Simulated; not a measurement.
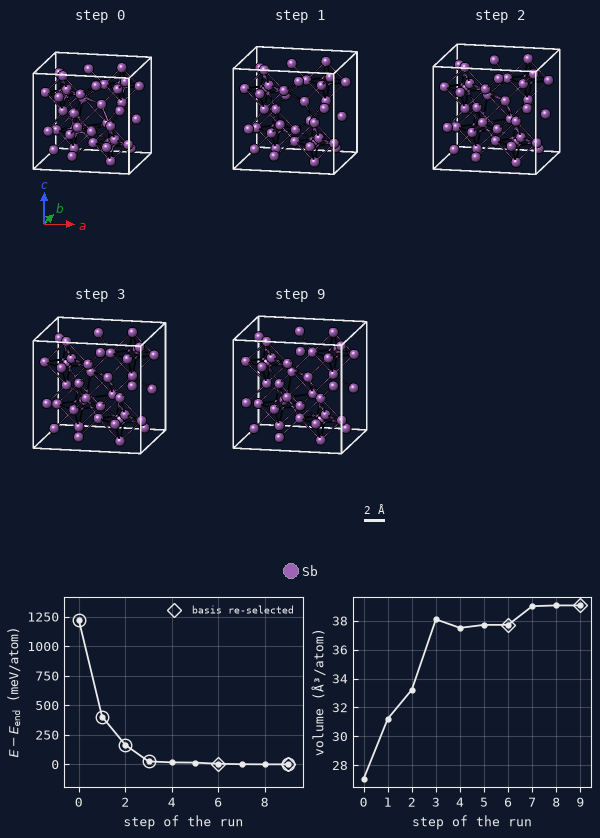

Frames of a relaxation of crystalline Sb (a generated structure, set up in F-43m) (coarse preliminary run), marked on the history of the run. The picture is a ball-and-stick view of the conventional cell (4 times the calculation's cell), seen slightly off an axis. Lengths and directions refer to the drawn axes.

All numbers below come from DFT PBE, scalar-relativistic, plane waves, PAW.

Input file:
```yaml
crystal:
  lattice:
    - [0.0, 5.13363591, 5.13363591]
    - [5.13363591, 0.0, 5.13363591]
    - [5.13363591, 5.13363591, 0.0]
  atoms:
    - { symbol: Sb, position: [0.12404639, 0.62531787, 0.62531787] }
    - { symbol: Sb, position: [0.62531787, 0.12404639, 0.62531787] }
    - { symbol: Sb, position: [0.62531787, 0.62531787, 0.12404639] }
    - { symbol: Sb, position: [0.62531787, 0.62531787, 0.62531787] }
    - { symbol: Sb, position: [0.4332183, 0.0667817, 0.0667817] }
    - { symbol: Sb, position: [0.0667817, 0.4332183, 0.4332183] }
    - { symbol: Sb, position: [0.4332183, 0.0667817, 0.4332183] }
    - { symbol: Sb, position: [0.0667817, 0.4332183, 0.0667817] }
    - { symbol: Sb, position: [0.4332183, 0.4332183, 0.0667817] }
    - { symbol: Sb, position: [0.0667817, 0.0667817, 0.4332183] }
basis:
  ecutwfc: 420
kpoints:
  mp_grid: { grid: [4, 4, 4] }
hamiltonian:
  xc: pbe
scf:
  occupations: { method: gaussian, width: 0.1 }
  lower_state_search: "off"
output:
  forces: true
  stress: true
  eigenvalues: true
relax:
  adjacent_minimum: "off"
  f_tol: 0.04
  max_steps: 70
  cell: { stress_tol: 0.4 }
```

Command:
```bash
dft run input.yaml --threads 1 --pin off --max-ram 2560MiB --backend cpu --events-out ev --progress --plain --runs-dir out
```

Question: Describe the path.

Answer: The largest moves relative to the cell, 0.56 Å, are those of Sb1, Sb2, Sb3 and Sb4. Sb3 goes along [1 1 1]. The volume changes by +44.4 %, with a = b = c 10.267 → 11.604 Å (+13.0 %). Among the contacts that change: Sb5–Sb10 2.660 → 3.179 Å, Sb1–Sb2 3.639 → 3.194 Å, Sb1–Sb10 2.677 → 3.075 Å. Bond angles that change, for instance: Sb1–Sb6–Sb4 85.1° → 109.2°, Sb1–Sb6–Sb7 100.5° → 90.1°, Sb6–Sb4–Sb7 118.4° → 109.6°. The space group stays F-43m (No. 216). Over 7 accepted moves (9 points after the start) the energy falls by 1224 meV per atom. Largest force component: 5.4 eV/Å at the start, 0.019 eV/Å at the end. Pressure: 35.41 GPa at the start and 0.07 GPa at the end. At 2 points the geometry stayed and the basis and grid were re-selected for the new cell (energy shift of 10.1 meV per atom at most each time). Cost: 4.2 min on 1 thread of Arm Neoverse V1 (shared host), peak memory 0.68 GiB. Energy changes below include the shifts from bases selected anew. From step 0 to 1: Sb atoms move most (0.14 Å), volume +15.3 %, energy −819 meV per atom. From step 1 to 2: Sb atoms move most (0.21 Å), volume +6.4 %, energy −239 meV per atom. From step 2 to 3: Sb atoms move most (0.19 Å), volume +14.7 %, energy −140 meV per atom. From step 3 to 9: Sb atoms move most (0.10 Å), volume +2.5 %, energy −25.0 meV per atom.
